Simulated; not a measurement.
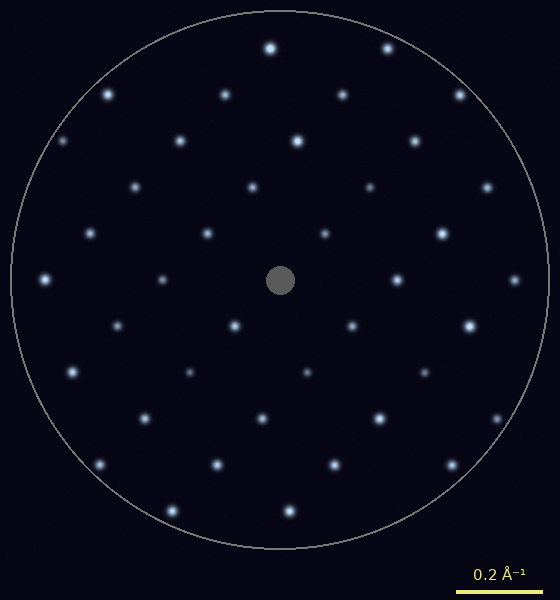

Simulated LEED pattern at 90 eV and normal incidence, from the upper face of a slab model. Spot positions follow from the surface net; brightness is a rough single-scattering estimate from the outer layers, good only for telling present from absent.

### Find the real-space surface cell from the pattern.

The spots form an oblique reciprocal net with shortest vectors 0.152 and 0.202 Å⁻¹ at 78.4°. The primitive real-space mesh has edges 5.05 and 6.73 Å at 78.4° (or its supplement) and area 33.3 Å².

The slab has composition KSO4 (12 atoms a cell, 4.1 Å thick). Structure: a model structure set up as the input of an electronic-structure calculation (not necessarily at equilibrium).
